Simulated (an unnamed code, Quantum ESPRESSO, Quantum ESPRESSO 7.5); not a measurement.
## honeycomb GaN, layer by layer

Aim: screening, gap and ionisation potential of honeycomb GaN against the number of layers.

Main program and level: Quantum ESPRESSO 7.5; plane-wave DFT, PBE, PseudoDojo norm-conserving pseudopotentials (geometry by the unnamed code with PAW datasets; geometry under PBE and PBE-D3(BJ)).

### Step 1. The starting structure

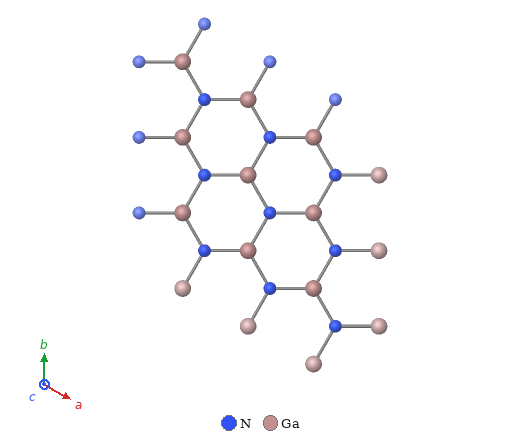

Start, viewed from above; nitrogen blue, gallium pink. 3×3×1 cells are drawn. Some periodic images of atoms are drawn too.

The cell holds 2 atoms: 1 N and 1 Ga. Its edges and angles: a = 3.210 Å, b = 3.210 Å, c = 17.000 Å, α = 90.0°, β = 90.0°, γ = 120.0°. It derives from GaN. Vacuum lies along c.

This sheet is a model structure: its symmetry is held, and its stability is not tested here.

### Step 2. Relaxation with the unnamed code, 1 layer

A relaxation in the unnamed code fixes the structure of this slab for the runs on it.

Contents of input.yaml:

```yaml
crystal:
  lattice:
    - [3.21, 0.0, 0.0]
    - [-1.605, 2.7799415461, 0.0]
    - [0.0, 0.0, 17.0]
  atoms:
    - { symbol: "N", position: [0.6666666667, 0.3333333333, 0.5] }
    - { symbol: Ga, position: [0.3333333333, 0.6666666667, 0.5] }
kpoints:
  mp_grid: { grid: [12, 12, 1] }
hamiltonian:
  xc: pbe
scf:
  occupations: { method: fermi_dirac, width: 0.05 }
  convergence: { dr2_threshold: 1.0e-08 }
efield:
  axis: 3
  dipole_correction: true
  ramp_position: 0.97
  ramp_width: 0.04
relax:
  f_tol: 0.01
  cell: { fix: [c, alpha, beta] }
output:
  write_potential: true
  write_density: true
  volumetric_format: npy
```

Launch:

```console
> dft run input.yaml --threads 4 --pin off --max-ram 8192MiB --backend cpu --events-out ev --progress --plain --runs-dir out
```

Numbers of over 12 decimals in the logs are rounded to 6 here.

Output:

```text
Warning: relax.cell: scf.convergence.dr2_threshold = 1e-8 eV is looser than the 2e-10 eV advised for a relaxation that steers and ends on the stress (1e-10 eV for each atom of the cell: 2). What an SCF threshold leaves in a stress goes as its square root, and in the free energy as the threshold itself, and one threshold admits the most on a small cell: [figures from the program's tests cut] Set scf.convergence.dr2_threshold to 2e-10 eV or tighter. The threshold is an SCF's pass mark: one that does not reach it within its budget of iterations ends unconverged, or closes short of it on a stop that the run arms, and scf.convergence.dr2_threshold's page says what that costs each kind of run
Engine: dft, aarch64-unknown-linux-gnu
Pseudopotentials: kind: paw
Pseudopotential: N, paw, valence charge 5, recommended cutoff 420 eV (normal), N.paw
Pseudopotential: Ga, paw, valence charge 13, recommended cutoff 420 eV (normal), Ga.paw
Functional definition: PBE
  parameter kappa = 0.804
  parameter beta = 0.066725
  exchange = pbe_x(kappa = kappa, mu = beta*pi^2/3)
  correlation = pbe_c(beta = beta)
Crystal: 2 atoms, lattice volume = 151.701 Å³
Basis set: ecut = 420 eV, 2985 PW (Γ), exchange–correlation on 48×48×240 points (8 copies of the dense FFT grid, shifted against one another)
Bands: 13, of which v1, the nominal top of the filled ones, is band 9 counted from 1 (8 counted from 0)
Symmetry: 6 space group operations
k-points: 19 of 144 (time reversal used)
Non-local potential: N, projectors of the file, l = 0: 2, l = 1: 2, l = 2: 1
Non-local potential: Ga, projectors of the file, l = 0: 2, l = 1: 2, l = 2: 3, l = 3: 1
PAW form: soft (Blöchl's): semilocal exchange-correlation on the pseudo side does not see the compensation charge
PAW one-centre angular grid: N, 110 points (default); XC on 64 Gauss nodes
PAW one-centre angular grid: Ga, 590 points (default); XC on 64 Gauss nodes
Initial density: superposition of atomic densities (neutral atoms: chi_scale 0, normalization atom), corrected by the library's trained network
Initial wavefunctions: pseudopotential atomic-orbital guess
Functional: x = pbe(κ = 0.804, μ = 0.219515), c = pbe(β = 0.066725)
SCF iter   1: F=—  HF=-4167.205878 eV  |F-HF|=—  |Δ(HF+E_count)|=         —  Δρ=2.17e-3  dr2=6.03e-3  ethr=1.77e-3  p=-0.000 e·Å  D=-2.07e-4 V/Å  ΔV_dip=0.00 eV  dr2_dipole=3.23e-8  V_vac-E_F(+/−)=3.97/3.97 eV  ⟨swp⟩=6.0  Hψ=1446  notcnv=0
efield: sawtooth ramp at fractional position 0.9700 (set: `efield.ramp_position`, or a place that a band, a saddle search or an elastic batch's reference lends), width 0.0400; the density the first Hamiltonian is built on has a dipole p = -0.000 e·Å; the dipole correction subtracts the counter field D = -2.07e-4 V/Å, which shifts the + side's vacuum level by +0.00 eV against the − side's; the planar-averaged density in the ramp window peaks in size at 3.5e-5 e/Å³
preconditioner: auto → none  [insulator: Δε(μ)=2.102 eV  Ē_g=16.011 eV  σ=0.050 eV  W_gap=1.00  n_scr=10 (ndim 8)  ℏωp=12.8 eV  f_vac=0.761  D(μ)=0.00/eV (n_scr^D=0)  ε∞_Penn≈1.6]
SCF iter   2: F=—  HF=-4167.206411 eV  |F-HF|=—  |Δ(HF+E_count)|=   5.33e-4  Δρ=1.31e-3  dr2=2.55e-3  ethr=3.35e-5  p=-0.000 e·Å  D=-6.83e-5 V/Å  ΔV_dip=0.00 eV  dr2_dipole=1.36e-10  V_vac-E_F(+/−)=4.14/4.14 eV  ⟨swp⟩=2.2  Hψ=644  notcnv=0
SCF iter   3: F=—  HF=-4167.206136 eV  |F-HF|=—  |Δ(HF+E_count)|=   2.75e-4  Δρ=4.84e-4  dr2=2.02e-4  ethr=1.42e-5  p=-0.000 e·Å  D=-6.94e-5 V/Å  ΔV_dip=0.00 eV  dr2_dipole=2.04e-9  V_vac-E_F(+/−)=4.12/4.12 eV  ⟨swp⟩=2.1  Hψ=364  notcnv=0
SCF iter   4: F=—  HF=-4167.206460 eV  |F-HF|=—  |Δ(HF+E_count)|=   3.24e-4  Δρ=5.93e-5  dr2=3.89e-6  ethr=1.12e-6  p=-0.000 e·Å  D=-1.34e-5 V/Å  ΔV_dip=0.00 eV  dr2_dipole=4.74e-11  V_vac-E_F(+/−)=4.17/4.17 eV  ⟨swp⟩=2.0  Hψ=405  notcnv=0
SCF iter   5: F=—  HF=-4167.206461 eV  |F-HF|=—  |Δ(HF+E_count)|=   8.76e-7  Δρ=2.17e-5  dr2=4.45e-7  ethr=2.16e-8  p=-0.000 e·Å  D=-5.86e-6 V/Å  ΔV_dip=0.00 eV  dr2_dipole=2.94e-12  V_vac-E_F(+/−)=4.18/4.18 eV  ⟨swp⟩=2.0  Hψ=469  notcnv=0
SCF iter   6: F=—  HF=-4167.206463 eV  |F-HF|=—  |Δ(HF+E_count)|=   2.66e-6  Δρ=5.87e-6  dr2=4.60e-8  ethr=2.47e-9  p=-0.000 e·Å  D=-8.60e-6 V/Å  ΔV_dip=0.00 eV  dr2_dipole=2.10e-11  V_vac-E_F(+/−)=4.18/4.18 eV  ⟨swp⟩=2.0  Hψ=469  notcnv=0
SCF iter   7: F=-4167.206464 eV  HF=-4167.206464 eV  |F-HF|=3.00e-11  |Δ(HF+E_count)|=   1.00e-7  Δρ=1.77e-6  dr2=3.86e-9  ethr=5.56e-11  p=-0.000 e·Å  D=-4.97e-6 V/Å  ΔV_dip=0.00 eV  dr2_dipole=7.75e-12  V_vac-E_F(+/−)=4.18/4.18 eV  ⟨swp⟩=8.6  Hψ=1493  notcnv=0
SCF 1 converged in 7 iterations: F = -4167.206464 eV  dr2 = 3.86e-9
  greatest PAW one-centre occupation: 0.996 electrons in one spin orbital (limit 2), on the Ga atom at site 1 (counted from 0), in its partial waves of l = 2
relax step   1: F+E_penalty+E_count = -4167.20646358 eV  Δ(F+E_penalty+E_count) = +0.000e0 eV  max|allowed force component| = 4.332e-6 eV/Å  Δτ_max = 0.0000 Å  P = +0.054 GPa  Ω = 151.701 Å³  fix = [c, alpha, beta]  reactions: c +0.000 GPa  (7 SCF iters, accepted)
Crystal: 2 atoms, lattice volume = 151.809 Å³
Initial density: handed on by an earlier stage of this run
Initial wavefunctions: those handed on with the density
iter 1 solved again at ethr=9.62e-8 eV; its pass at ethr=3.10e-3 eV (dr2=1.73e-5 eV) is discarded
SCF iter   1: F=—  HF=-4167.206461 eV  |F-HF|=—  |Δ(HF+E_count)|=         —  Δρ=9.44e-5  dr2=1.76e-5  ethr=9.62e-8  p=-0.000 e·Å  D=-4.97e-6 V/Å  ΔV_dip=0.00 eV  dr2_dipole=1.33e-11  V_vac-E_F(+/−)=4.18/4.18 eV  ⟨swp⟩=2.2  Hψ=1667  notcnv=0
efield: sawtooth ramp at fractional position 0.9700 (set: `efield.ramp_position`, or a place that a band, a saddle search or an elastic batch's reference lends), width 0.0400; the density the first Hamiltonian is built on has a dipole p = -0.000 e·Å; the dipole correction subtracts the counter field D = -4.97e-6 V/Å, which shifts the + side's vacuum level by +0.00 eV against the − side's; the planar-averaged density in the ramp window peaks in size at 8.1e-6 e/Å³
preconditioner: auto → none  [insulator: Δε(μ)=2.157 eV  Ē_g=16.068 eV  σ=0.050 eV  W_gap=1.00  n_scr=10 (ndim 8)  ℏωp=12.8 eV  f_vac=0.760  D(μ)=0.00/eV (n_scr^D=0)  ε∞_Penn≈1.6]
SCF iter   2: F=—  HF=-4167.206466 eV  |F-HF|=—  |Δ(HF+E_count)|=   5.49e-6  Δρ=7.44e-5  dr2=7.83e-6  ethr=9.62e-8  p=-0.000 e·Å  D=-7.78e-6 V/Å  ΔV_dip=0.00 eV  dr2_dipole=6.96e-12  V_vac-E_F(+/−)=4.19/4.18 eV  ⟨swp⟩=2.0  Hψ=406  notcnv=0
SCF iter   3: F=—  HF=-4167.206458 eV  |F-HF|=—  |Δ(HF+E_count)|=   8.22e-6  Δρ=1.26e-5  dr2=1.10e-7  ethr=4.35e-8  p=-0.000 e·Å  D=-6.57e-6 V/Å  ΔV_dip=0.00 eV  dr2_dipole=5.16e-16  V_vac-E_F(+/−)=4.18/4.18 eV  ⟨swp⟩=2.1  Hψ=310  notcnv=0
SCF iter   4: F=—  HF=-4167.206458 eV  |F-HF|=—  |Δ(HF+E_count)|=   1.94e-9  Δρ=2.41e-6  dr2=4.71e-9  ethr=5.56e-11  p=-0.000 e·Å  D=-6.58e-6 V/Å  ΔV_dip=0.00 eV  dr2_dipole=4.97e-16  V_vac-E_F(+/−)=4.18/4.18 eV  ⟨swp⟩=8.5  Hψ=1524  notcnv=0
SCF iter   5: F=-4167.206458 eV  HF=-4167.206458 eV  |F-HF|=2.12e-10  |Δ(HF+E_count)|=   3.37e-9  Δρ=4.72e-7  dr2=2.26e-10  ethr=2.62e-11  p=-0.000 e·Å  D=-6.60e-6 V/Å  ΔV_dip=0.00 eV  dr2_dipole=6.56e-16  V_vac-E_F(+/−)=4.18/4.18 eV  ⟨swp⟩=7.8  Hψ=1405  notcnv=0
SCF 2 converged in 5 iterations: F = -4167.206458 eV  dr2 = 2.26e-10
relax step   2: F+E_penalty+E_count = -4167.20645808 eV  Δ(F+E_penalty+E_count) = +5.492e-6 eV  max|allowed force component| = 6.404e-6 eV/Å  Δτ_max = 0.0000 Å  P = +0.026 GPa  Ω = 151.809 Å³  energy of the carried Pulay correction = -4.558e-5 eV  fix = [c, alpha, beta]  reactions: c -0.000 GPa  (5 SCF iters, accepted)
Initial wavefunctions: pseudopotential atomic-orbital guess (no wavefunctions were taken with the density)
iter 1 solved again at ethr=4.74e-8 eV; its pass at ethr=3.10e-3 eV (dr2=8.54e-6 eV) is discarded
SCF iter   1: F=—  HF=-4167.206488 eV  |F-HF|=—  |Δ(HF+E_count)|=         —  Δρ=1.54e-6  dr2=6.97e-10  ethr=4.74e-8  p=-0.000 e·Å  D=-6.60e-6 V/Å  ΔV_dip=0.00 eV  dr2_dipole=4.53e-16  V_vac-E_F(+/−)=4.18/4.18 eV  ⟨swp⟩=4.1  Hψ=2321  notcnv=0
efield: sawtooth ramp at fractional position 0.9700 (set: `efield.ramp_position`, or a place that a band, a saddle search or an elastic batch's reference lends), width 0.0400; the density the first Hamiltonian is built on has a dipole p = -0.000 e·Å; the dipole correction subtracts the counter field D = -6.60e-6 V/Å, which shifts the + side's vacuum level by +0.00 eV against the − side's; the planar-averaged density in the ramp window peaks in size at 8.1e-6 e/Å³
eigensolver tolerance schedule: the retry pair's looser diagonalisation over-reported the residual by 12253.37 of it (diagonalisation noise at 0.23 of the residual, at the tolerance the schedule requests for it); recorded, not acted on — ethr = c·dr2/N_el stays at c = 1.0e-1
preconditioner: auto → none  [insulator: Δε(μ)=2.159 eV  Ē_g=16.071 eV  σ=0.050 eV  W_gap=1.00  n_scr=10 (ndim 8)  ℏωp=12.8 eV  f_vac=0.760  D(μ)=0.00/eV (n_scr^D=0)  ε∞_Penn≈1.6]
SCF iter   2: F=-4167.206497 eV  HF=-4167.206497 eV  |F-HF|=3.27e-10  |Δ(HF+E_count)|=   8.67e-6  Δρ=9.07e-7  dr2=5.66e-10  ethr=3.87e-12  p=-0.000 e·Å  D=-6.58e-6 V/Å  ΔV_dip=0.00 eV  dr2_dipole=1.89e-16  V_vac-E_F(+/−)=4.18/4.18 eV  ⟨swp⟩=11.8  Hψ=1883  notcnv=0
SCF 3 converged in 2 iterations: F = -4167.206497 eV  dr2 = 5.66e-10
relax step   3: F+E_penalty+E_count = -4167.20649661 eV  Δ(F+E_penalty+E_count) = -3.853e-5 eV  max|allowed force component| = 6.336e-6 eV/Å  Δτ_max = 0.0000 Å  P = +0.026 GPa  Ω = 151.809 Å³  fix = [c, alpha, beta]  reactions: c -0.000 GPa  stress off target by 3.93e-2 GPa on what of the cell is left free  SCF on the basis re-selected at this cell (its energy is not comparable with the rows above)  (2 SCF iters)
basis re-selected at this cell: Δ(F+E_penalty+E_count) = -3.853e-5 eV, ΔP = +0.000 GPa vs the last step (what re-selecting the basis moved, of the pressure what is left beyond the Pulay correction that the steps carried, after the strain that the cell walked since its last selection, with what the two solves' SCF thresholds leave and, on support functions, any second-order correction that the steps lacked; it is no m [...]
WARN: The output density's exchange-correlation potential varies sharply where the density is thin. Do not read a vacuum level from v_tot or v_xc, or from such a field of the output density. On a cell that repeats whose density bears no net charge and no dipole along the vacuum's axis use v_es (v_loc + v_h of the components); under efield.dipole_correction with no amplitude use v_es + v_field, which holds any externa [...]
SCF converged after 2 iterations
Free energy (F): -4167.206497 eV
Harris-Foulkes:  -4167.206497 eV  (|F-HF|=3.27e-10)
Internal energy: -4167.206497 eV  (E = F + TS)
E sigma→0 (E₀):  -4167.206497 eV
Fermi energy:    -1.981455 eV
Dipole field:    D = -0.000007 V/Å  (p = -0.000006 e·Å, saw-weighted, corrected)
Work function:   Φ+ = 4.1834 eV   Φ− = 4.1833 eV
Levels:          The Fermi level and band energies are counted from a zero that moves with the ramp; work functions are not
--- Per-component energies (eV) ---
  E_band       = -229.732214
  E_kinetic    = 244.537619
  E_local      = -9632.746952  (includes V_loc(G=0)·N_el)
  E_nonlocal   = 472.860891
  E_hartree    = 4626.020249
  E_xc         = -127.706816
  E_vxc        = -132.440514  (∫ρ·V_xc dr)
  E_paw        = -2118.370897  (= ΣΔE_a)
  E_vpaw       = -433.983155  (= ΣTr[D̂ρ^β])
  E_aug_tail   = -0.000031  (compensation charges beyond the density's cutoff)
  E_efield     = 0.000000  (sawtooth field / dipole correction)
  E_vefield    = 0.000020  (∫n·V_field dr)
  E_ewald      = 2368.199439
  E_smearing   = -0.000000  (= −TS)
  E_closure    = -0.000000  (closes the sum)
  Σ components = -4167.206497   (vs F -4167.206497, Δ=0.00e0)
--- Forces (eV/Å), atoms counted from 1 ---
  atom   1  N      0.00000000     0.00000000    -0.00000633
  atom   2  Ga    -0.00000000    -0.00000000     0.00000634
  max |Σ_I F_I| component: 1.57e-8 eV/Å
--- Stress (GPa, compression-positive) ---
        0.039273       0.000000       0.000000
        0.000000       0.039273       0.000000
        0.000000       0.000000      -0.000013
  P = ⅓ Tr σ = 0.0262 GPa (0.262 kbar)
--- Band table (eV; the first three rows and the last of 19) ---
  k-point 0: bands = [... 5 lower, -15.5561, -5.6640, -3.3904, -3.3904, -0.9337, 1.6962, 1.9785, 2.8718]
  k-point 1: bands = [... 5 lower, -15.5186, -5.5545, -4.0160, -3.5322, -0.4743, 1.7884, 2.1453, 3.0354]
  k-point 2: bands = [... 5 lower, -15.4008, -5.2541, -5.2371, -3.8976, 0.3149, 2.0282, 2.6062, 3.4941]
  k-point 18: bands = [... 5 lower, -14.0239, -8.6431, -7.3396, -3.0930, 1.9789, 4.2932, 5.7833, 6.2500]
--- Relaxed structure (2 steps of the walk, 2 accepted, 1 SCFs on fresh bases) ---
  F+E_penalty+E_count = -4167.20649661 eV   max|allowed force component| = 6.336e-6 eV/Å   (the final SCF, on the basis selected at the relaxed cell)
  cell:  # Å, volume = 151.8090 Å³
    - [3.211138, 0, 0]
    - [-1.605569, 2.780927, 0]
    - [0, 0, 17.0]
  atoms:
    - { symbol: N, position: [0.666667, 0.333333, 0.500000] }
    - { symbol: Ga, position: [0.333333, 0.666667, 0.500000] }
```

Elapsed: 3 s, on 4 threads of Arm Neoverse V1, shared host; peak memory 0.45 GiB; 11 s of CPU time.

Little changed from the start: no atom moved by 0.005 Å and no cell edge by 0.1 %.

Numbers from this step:

```
free energy                                                      : -4167.2065 eV
Fermi energy                                                     : -1.981 eV
gap by band count                                                : 2.159 eV
symmetry operations                                              : 6
dipole along the normal                                          : -5.54e-6 e·Å
vacuum level at the upper face over a Fermi level inside the gap : 4.183 eV
vacuum level at the lower face over a Fermi level inside the gap : 4.183 eV
```

(Part 1 of 7 ends here.)

[Logs are printed without paths, hosts, clocks, repeated set-up lines and the standing remarks that a program may print on its own settings, such as how far it seeks lower states.]

[Hosts, paths, dates, database ids (printed as entryN), source tags and the programs' standing remarks are cut or masked in the printed files.]

[Maps of the electrostatic potential energy from the unnamed code leave out the sawtooth potential of an applied field or a dipole correction, so their vacuum need not be flat; planar profiles and work functions include it.]
